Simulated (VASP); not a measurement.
MgO: geometry relaxation

The run: geometry relaxation of MgO (F-43m, 2 atoms in the cell). Method and program: DFT, plane waves, PAW, settings varied from a LDA run (VASP 6.6.1).

The structure was built on a prototype by a generator. The geometry comes from this level: PBE.

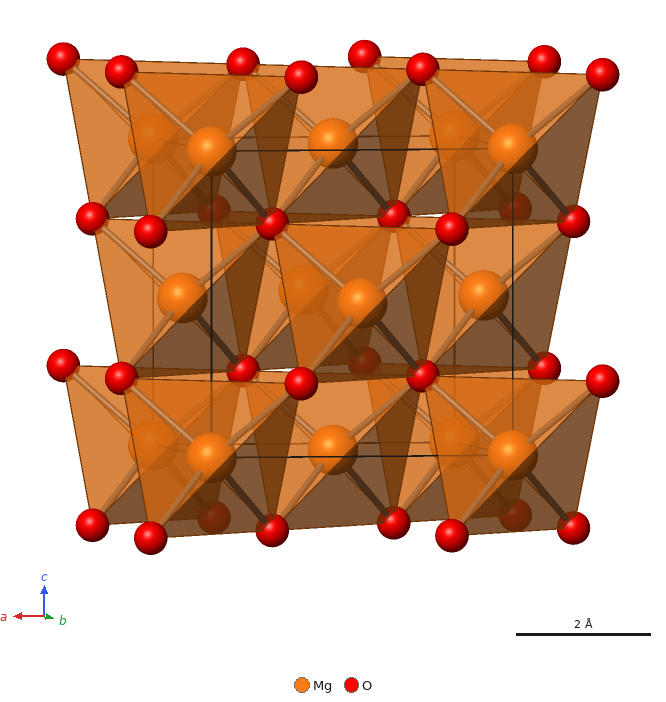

The structure as given in the input (polyhedral view of the cell 4 times as large as that of the calculation, set on its symmetry axes, seen at an oblique angle; polyhedra are completed across the faces of the cell).

### Summary

- outcome: converged
- space group (tolerance 0.01 Å): F-43m (216)
- electrons treated: 8
- free energy: −13.0692 eV
- Fermi energy: 1.192 eV
- pressure: 2.01 GPa
- final volume: 22.53 Å³
- largest force (length of the vector) at the end: under 0.001 eV/Å
- final cell: a = 3.170 Å, b = 3.170 Å, c = 3.170 Å, α = 60.00°, β = 60.00°, γ = 60.00°
- hardware: 1 CPU thread, shared host
- wall time: 14 s
- peak memory: 0.16 GiB

### Remarks

Settings noted for this run: PSTRESS = 20; ALGO = Damped; TIME = 0.4; ISIF = 7; NELM = 93. The volume changed by more than 5 % on the plane waves of the start, so the result carries a basis error; a second relaxation from the end is advised.

### INCAR
```
ENCUT = 600.000000
SIGMA = 0.020000
EDIFF = 1.00e-07
EDIFFG = -5.00e-03
GGA = CA
PREC = Accurate
IBRION = 2
ISMEAR = -1
NBANDS = 11
NSW = 40
LASPH = .TRUE.
LCHARG = .FALSE.
LWAVE = .FALSE.
LREAL = .FALSE.
PSTRESS = 20
ALGO = Damped
TIME = 0.4
ISIF = 7
NELM = 93
```

### KPOINTS
```
KPOINTS created by Atomic Simulation Environment
0
Gamma
8 8 8
0 0 0
```

### POSCAR
```
Mg O
 1.0000000000000000
     0.0000000000000000    2.3060412378642976    2.3060412378642976
     2.3060412378642976    0.0000000000000000    2.3060412378642976
     2.3060412378642976    2.3060412378642976    0.0000000000000000
 Mg  O
   1   1
Cartesian
  0.0000000000000000  0.0000000000000000 -0.0000000000000000
  1.1530206189321488  1.1530206189321488  1.1530206189321488
```

Command:
```bash
mpirun -np 1 vasp_std
```

### OSZICAR
```
N       E                     dE             d eps       ncg     rms           ort
DAV:   1     0.516494965360E+02    0.51649E+02   -0.47106E+03   319   0.792E+02
DAV:   2    -0.102702406259E+02   -0.61920E+02   -0.58209E+02   319   0.195E+02
DAV:   3    -0.148815384106E+02   -0.46113E+01   -0.45613E+01   319   0.598E+01
DAV:   4    -0.151639228384E+02   -0.28238E+00   -0.27998E+00   319   0.143E+01
DAV:   5    -0.151870265354E+02   -0.23104E-01   -0.22955E-01   319   0.397E+00
SDA:   6    -0.902254433331E+01    0.61645E+01   -0.63718E+01   319   0.159E+02   0.000E+00
DMP:   7    -0.126478737331E+02   -0.36253E+01   -0.56188E+00   319   0.672E+00   0.192E+01
DMP:   8    -0.125210215958E+02    0.12685E+00   -0.50477E+00   319   0.207E+01  -0.210E+01
DMP:   9    -0.128857245689E+02   -0.36470E+00   -0.32127E+00   319   0.592E+00   0.552E+00
DMP:  10    -0.130083379171E+02   -0.12261E+00    0.55100E-02   319   0.595E-01  -0.192E+00
DMP:  11    -0.129917802111E+02    0.16558E-01   -0.46079E-01   319   0.141E+00  -0.683E-01
DMP:  12    -0.130203183575E+02   -0.28538E-01   -0.94486E-02   319   0.130E-01   0.277E-01
DMP:  13    -0.130215342749E+02   -0.12159E-02   -0.18291E-02   319   0.113E-01  -0.177E-01
DMP:  14    -0.130229629720E+02   -0.14287E-02   -0.31926E-02   319   0.702E-02   0.252E-02
DMP:  15    -0.130246811883E+02   -0.17182E-02   -0.17205E-03   319   0.197E-03   0.609E-03
DMP:  16    -0.130245688244E+02    0.11236E-03   -0.19538E-03   319   0.866E-03  -0.989E-03
DMP:  17    -0.130247107795E+02   -0.14196E-03   -0.14169E-03   319   0.269E-03   0.222E-03
DMP:  18    -0.130247708647E+02   -0.60085E-04   -0.28943E-05   319   0.278E-04  -0.538E-04
DMP:  19    -0.130247667111E+02    0.41536E-05   -0.19916E-04   319   0.605E-04  -0.281E-04
DMP:  20    -0.130247800226E+02   -0.13312E-04   -0.60437E-05   319   0.871E-05   0.168E-04
DMP:  21    -0.130247818109E+02   -0.17883E-05   -0.30037E-06   319   0.311E-05  -0.617E-05
DMP:  22    -0.130247819164E+02   -0.10555E-06   -0.12750E-05   319   0.327E-05  -0.224E-06
DMP:  23    -0.130247826647E+02   -0.74828E-06   -0.16487E-06   319   0.201E-06   0.554E-06
DMP:  24    -0.130247826555E+02    0.91721E-08   -0.49020E-07   319   0.298E-06  -0.458E-06
   1 F= -.12718621E+02 E0= -.12718621E+02  d E =-.127186E+02
       N       E                     dE             d eps       ncg     rms           ort
SDA:   1    -0.119082273145E+02    0.11166E+01   -0.92733E+00   319   0.232E+01   0.000E+00
DMP:   2    -0.126044500365E+02   -0.69622E+00   -0.48068E+00   319   0.750E+00   0.118E+01
DMP:   3    -0.129373314034E+02   -0.33288E+00   -0.15414E+00   319   0.205E+00   0.473E+00
DMP:   4    -0.130342054656E+02   -0.96874E-01   -0.26890E-01   319   0.297E-01   0.981E-01
DMP:   5    -0.130443913768E+02   -0.10186E-01   -0.16518E-02   319   0.105E-01  -0.168E-01
DMP:   6    -0.130438863590E+02    0.50502E-03   -0.33235E-02   319   0.109E-01  -0.668E-02
DMP:   7    -0.130461449886E+02   -0.22586E-02   -0.24534E-02   319   0.498E-02   0.301E-02
DMP:   8    -0.130478848965E+02   -0.17399E-02   -0.12472E-02   319   0.213E-02   0.258E-02
DMP:   9    -0.130487688628E+02   -0.88397E-03   -0.44705E-03   319   0.619E-03   0.131E-02
DMP:  10    -0.130490418644E+02   -0.27300E-03   -0.85367E-04   319   0.119E-03   0.247E-03
DMP:  11    -0.130490838956E+02   -0.42031E-04   -0.26519E-04   319   0.676E-04  -0.341E-05
DMP:  12    -0.130490988493E+02   -0.14954E-04   -0.13136E-04   319   0.296E-04   0.840E-05
DMP:  13    -0.130491067394E+02   -0.78901E-05   -0.64359E-05   319   0.136E-04   0.658E-05
DMP:  14    -0.130491112548E+02   -0.45154E-05   -0.34660E-05   319   0.619E-05   0.648E-05
DMP:  15    -0.130491135936E+02   -0.23388E-05   -0.11138E-05   319   0.163E-05   0.303E-05
DMP:  16    -0.130491142690E+02   -0.67538E-06   -0.33004E-06   319   0.599E-06   0.593E-06
DMP:  17    -0.130491144728E+02   -0.20380E-06   -0.12574E-06   319   0.240E-06   0.194E-06
DMP:  18    -0.130491145465E+02   -0.73696E-07   -0.42316E-07   319   0.851E-07   0.541E-07
   2 F= -.12776828E+02 E0= -.12776828E+02  d E =-.582070E-01
       N       E                     dE             d eps       ncg     rms           ort
SDA:   1    -0.130005036147E+02    0.48611E-01   -0.46748E-01   319   0.117E+00   0.000E+00
DMP:   2    -0.130387094403E+02   -0.38206E-01   -0.30992E-01   319   0.492E-01   0.740E-01
DMP:   3    -0.130612959261E+02   -0.22586E-01   -0.10471E-01   319   0.127E-01   0.353E-01
DMP:   4    -0.130680138871E+02   -0.67180E-02   -0.19576E-02   319   0.206E-02   0.741E-02
DMP:   5    -0.130689222409E+02   -0.90835E-03   -0.17054E-03   319   0.560E-03  -0.349E-03
DMP:   6    -0.130689170115E+02    0.52293E-05   -0.14028E-03   319   0.524E-03  -0.454E-03
DMP:   7    -0.130690105000E+02   -0.93488E-04   -0.14237E-03   319   0.312E-03   0.116E-03
DMP:   8    -0.130691159673E+02   -0.10547E-03   -0.77271E-04   319   0.128E-03   0.171E-03
DMP:   9    -0.130691709194E+02   -0.54952E-04   -0.27655E-04   319   0.380E-04   0.815E-04
DMP:  10    -0.130691887113E+02   -0.17792E-04   -0.65451E-05   319   0.879E-05   0.198E-04
DMP:  11    -0.130691923152E+02   -0.36039E-05   -0.15615E-05   319   0.327E-05   0.166E-05
DMP:  12    -0.130691931306E+02   -0.81538E-06   -0.68988E-06   319   0.166E-05   0.172E-06
DMP:  13    -0.130691935608E+02   -0.43018E-06   -0.39349E-06   319   0.821E-06   0.426E-06
DMP:  14    -0.130691938368E+02   -0.27598E-06   -0.19950E-06   319   0.347E-06   0.396E-06
DMP:  15    -0.130691939740E+02   -0.13724E-06   -0.72087E-07   319   0.109E-06   0.187E-06
DMP:  16    -0.130691940202E+02   -0.46230E-07   -0.21617E-07   319   0.346E-07   0.509E-07
   3 F= -.12787916E+02 E0= -.12787916E+02  d E =-.692947E-01
```

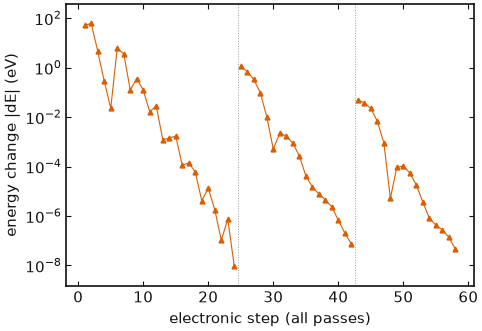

Convergence of the self-consistent field: energy change |dE| against the electronic step. Each stretch between dotted lines is the SCF of one geometry step of a relaxation. The 3 ionic steps take 16 to 24 electronic steps each. The density is held fixed in the first few steps, and dE rises again when its update begins.

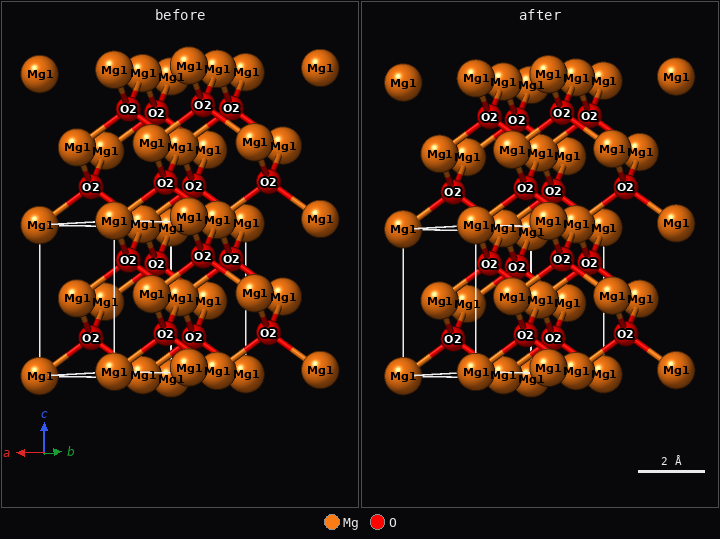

Before (left) and after (right) the relaxation, at one scale (ball-and-stick view of the cell 4 times as large as that of the calculation, set on its symmetry axes, repeated 1 × 2 × 2, seen at an oblique angle). The atoms keep their places relative to the cell (all moves are under 0.005 Å). The drawn cell changes as follows: a = b = c 4.612 → 4.484 Å (−2.8 %); the volume changes by −8.1 %. Among the contacts that change: Mg1–O2 1.997 → 1.941 Å. The space group stays F-43m (No. 216). (Atoms are counted from 1 in the order of the input.)

### Parts of OUTCAR
```
k-points           NKPTS =     29   k-points in BZ     NKDIM =     29   number of bands    NBANDS=     11

   NELECT =       8.0000    total number of electrons

   dimension x,y,z NGX =    28 NGY =   28 NGZ =   28
   dimension x,y,z NGXF=    56 NGYF=   56 NGZF=   56

  energy-cutoff  :      600.00
  volume of cell :       22.53
      direct lattice vectors                 reciprocal lattice vectors
     0.000000000  2.241793330  2.241793330    -0.223035725  0.223035725  0.223035725
     2.241793330  0.000000000  2.241793330     0.223035725 -0.223035725  0.223035725
     2.241793330  2.241793330  0.000000000     0.223035725  0.223035725 -0.223035725

 k-points in reciprocal lattice and weights: KPOINTS created by Atomic Simulation Env
   0.00000000  0.00000000  0.00000000       0.002
   0.12500000  0.00000000  0.00000000       0.016
   0.25000000  0.00000000  0.00000000       0.016
   0.37500000  0.00000000  0.00000000       0.016
   0.50000000  0.00000000  0.00000000       0.008
   0.12500000  0.12500000  0.00000000       0.012
   0.25000000  0.12500000  0.00000000       0.047
   0.37500000  0.12500000  0.00000000       0.047
   0.50000000  0.12500000  0.00000000       0.047
  -0.37500000  0.12500000  0.00000000       0.047
  -0.25000000  0.12500000  0.00000000       0.047
  -0.12500000  0.12500000  0.00000000       0.023
   0.25000000  0.25000000  0.00000000       0.012
   0.37500000  0.25000000  0.00000000       0.047
   0.50000000  0.25000000  0.00000000       0.047
  -0.37500000  0.25000000  0.00000000       0.047
  -0.25000000  0.25000000  0.00000000       0.023
   0.37500000  0.37500000  0.00000000       0.012
   0.50000000  0.37500000  0.00000000       0.047
  -0.37500000  0.37500000  0.00000000       0.023
   0.50000000  0.50000000  0.00000000       0.006
   0.37500000  0.25000000  0.12500000       0.047
   0.50000000  0.25000000  0.12500000       0.094
  -0.37500000  0.25000000  0.12500000       0.047
   0.50000000  0.37500000  0.12500000       0.047
  -0.37500000  0.37500000  0.12500000       0.094
  -0.25000000  0.37500000  0.12500000       0.047
  -0.37500000  0.50000000  0.12500000       0.023
  -0.25000000  0.50000000  0.25000000       0.012

 E-fermi :   1.1921

 k-point     1 :       0.0000    0.0000    0.0000
  band No.  band energies     occupation
      1     -15.0309      2.00000
      2       0.7326      2.00000
      3       0.7326      2.00000
      4       0.7326      2.00000
      5       4.5955      0.00000
      6      17.8364      0.00000
      7      17.8364      0.00000
      8      17.8364      0.00000
      9      21.3001      0.00000
     10      21.4627      0.00000
     11      21.4877      0.00000

 k-point     2 :       0.1250    0.0000    0.0000
  band No.  band energies     occupation
      1     -14.9238      2.00000
      2       0.0100      2.00000
      3       0.7045      2.00000
      4       0.7045      2.00000
      5       5.4281      0.00000
      6      16.5077      0.00000
      7      17.7443      0.00000
      8      17.7443      0.00000
      9      19.7227      0.00000
     10      19.7227      0.00000
     11      20.8137      0.00000

 k-point     3 :       0.2500    0.0000    0.0000
  band No.  band energies     occupation
      1     -14.6534      2.00000
      2      -1.2159      2.00000
      3       0.6374      2.00000
      4       0.6374      2.00000
      5       6.9790      0.00000
      6      14.1897      0.00000
      7      16.7426      0.00000
      8      16.7426      0.00000
      9      20.2680      0.00000
     10      20.2680      0.00000
     11      20.4057      0.00000

 k-point     4 :       0.3750    0.0000    0.0000
  band No.  band energies     occupation
      1     -14.3634      2.00000
      2      -2.1629      2.00000
      3       0.5718      2.00000
      4       0.5718      2.00000
      5       8.5392      0.00000
      6      12.0771      0.00000
      7      15.8247      0.00000
      8      15.8247      0.00000
      9      20.6019      0.00000
     10      21.8688      0.00000
     11      21.8688      0.00000

 k-point     5 :       0.5000    0.0000    0.0000
  band No.  band energies     occupation
      1     -14.2367      2.00000
      2      -2.5158      2.00000
      3       0.5450      2.00000
      4       0.5450      2.00000
      5       9.7267      0.00000
      6      10.6832      0.00000
      7      15.5001      0.00000
      8      15.5001      0.00000
      9      20.8660      0.00000
     10      22.9456      0.00000
     11      22.9456      0.00000

 [... the levels of 23 k-points are left out ...]

 k-point    29 :      -0.2500    0.5000    0.2500
  band No.  band energies     occupation
      1     -13.9947      2.00000
      2      -1.1899      2.00000
      3      -0.9684      2.00000
      4      -0.3867      2.00000
      5       8.4379      0.00000
      6      12.4336      0.00000
      7      14.9925      0.00000
      8      15.1328      0.00000
      9      21.5092      0.00000
     10      21.6023      0.00000
     11      26.9644      0.00000

  Total        0.2823565      0.2823565      0.2823565     -0.0000000      0.0000000     -0.0000000
  in kB       20.0766680     20.0766680     20.0766680     -0.0000000      0.0000000     -0.0000000
  external PRESSURE =       0.0766680 kB  Pullay stress =      20.0000000 kB

 POSITION                                       TOTAL-FORCE (eV/Angst)
 -----------------------------------------------------------------------------------
      0.00000      0.00000      0.00000         0.000000      0.000000      0.000000
      1.12090      1.12090      1.12090        -0.000000     -0.000000     -0.000000
 -----------------------------------------------------------------------------------
    total drift:                               -0.000000     -0.000000     -0.000000

  FREE ENERGIE OF THE ION-ELECTRON SYSTEM (eV)
  ---------------------------------------------------
  free  energy   TOTEN  =       -13.0691940202 eV

  energy  without entropy=      -13.0691940202  energy(sigma->0) =      -13.06919402
```

### CONTCAR
```
Mg O
   1.00000000000000
     0.0000000000000000    2.2417933299709709    2.2417933299709709
     2.2417933299709709    0.0000000000000000    2.2417933299709709
     2.2417933299709709    2.2417933299709709    0.0000000000000000
  Mg              O
     1     1
Direct
     0.0000000000000000    0.0000000000000000    0.0000000000000000
     0.2500000000000000    0.2500000000000000    0.2500000000000000

  0.00000000E+00  0.00000000E+00  0.00000000E+00
  0.00000000E+00  0.00000000E+00  0.00000000E+00
```

Hardware used: one MPI rank of Intel Xeon 6975P-C. The machine was shared with other jobs.
